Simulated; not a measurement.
System: CsCl-type CaS, space group Pm-3m (No. 221), 2 atoms in the cell, relaxed with r2SCAN; cubic a = 3.477 Å. Starting point: r2SCAN, built-in PAW set, no spin polarisation, no spin-orbit coupling, 6×6×6 k mesh, 500 eV cutoff, fixed occupations. Many-body step: G0W0 with empty bands 230, screening cutoff 180 eV and frequency treatment contour deformation.

In r2SCAN the smallest gap over these k points is 1.78 eV, with direct gaps of 1.78 eV at M, 2.62 eV at Γ and 2.69 eV at (0.00, 0.33, −0.50).

> What does G0W0 give?

Over the k points that were corrected, the smallest gap goes from 1.78 eV in r2SCAN (direct at M) to 3.02 eV in G0W0 (direct at M), a change of +1.24 eV (+69 %). Counted from the valence top, the lowest empty level moves by +1.24 eV at M, +1.51 eV at Γ and +1.38 eV at (0.00, 0.33, −0.50); over the 7 points that were corrected the shifts run from +1.24 to +1.71 eV: a spread of 0.47 eV on a mean of 1.47 eV, so one scissor shift describes this level only roughly. Only two empty levels a point were corrected, so a higher one could drop under them. The top filled level also moves against the valence top, by −0.08 eV at (0.33, 0.33, −0.50). The quasiparticle weight (renormalisation factor) lies between 0.75 and 0.80 for the top filled and first empty levels.

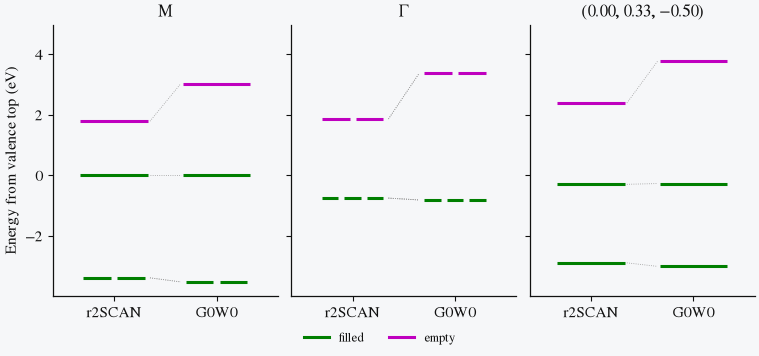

Levels at M, Γ and (0.00, 0.33, −0.50) in r2SCAN and in G0W0, each set counted from its own valence top. Degenerate partners of corrected states are drawn at the same energy at named points, and can be missing at the others.

```
            k point  r2SCAN direct gap (eV)  G0W0 direct gap (eV)
                  M                    1.78                  3.02
                  Γ                    2.62                  4.18
(0.00, 0.33, −0.50)                    2.69                  4.05
```

The k mesh is thin for GW. The PAW data sets were made with another functional. The usual form of CaS is rocksalt. Bands, cutoffs and mesh are finite, so these values aren't at the basis limit.

Timing: the run behind this (2 atoms in its input) took 8.2 s of wall time on one NVIDIA H100 GPU, with 2 threads of AMD EPYC 7R13 (Zen 3). The host was shared, so the time is rough. The program was a development build.
